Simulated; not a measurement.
Consider WSeS.

```
W Se S
1.0
     3.24509    0.00000    0.00000
    -1.62255    2.81033    0.00000
     0.00000    0.00000   22.68459
W Se S
3 3 3
Direct
  0.00000 0.00000 0.01595
  0.66667 0.33333 0.34928
  0.33333 0.66667 0.68261
  0.33333 0.66667 0.09375
  0.00000 0.00000 0.42709
  0.66667 0.33333 0.76042
  0.33333 0.66667 0.28126
  0.00000 0.00000 0.61460
  0.66667 0.33333 0.94793
```

Space group R3m; a structure generated by program, which may or may not match a known phase.

Theory: DFT PBE, scalar-relativistic, plane waves, PAW.

### Predict the valence pseudo-density and electron localisation function between the atoms.

W–S (2.43 Å): ρ at the midpoint is about 0.58 e/Å³; the ELF peaks at about 0.85 in the valence shell of S, 0.8 Å from its nucleus, and is about 0.45 at the midpoint.
W–Se (2.57 Å): the density is about 0.49 e/Å³ at the midpoint; the ELF is about 0.45 at the midpoint.

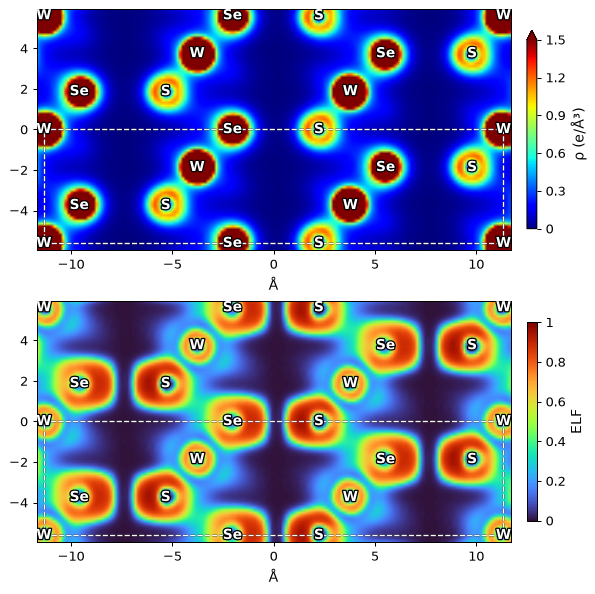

Computed valence pseudo-density and electron localisation function on the (110) plane of the conventional cell, in this order. 

The density is the valence pseudo-density of a PAW calculation; it isn't the true density close to the nuclei.

Timing: the PBE cell relaxation behind this (3 atoms in its input) took 4.3 min of wall time on one thread of AMD EPYC 9R45 (Zen 5), with a peak memory of 1.1 GiB. The command was `dft run input.yaml --threads 1 --pin off --max-ram 2560MiB --backend cpu --events-out ev --progress --plain --runs-dir out`. The host was shared with other jobs. The program was a development build.
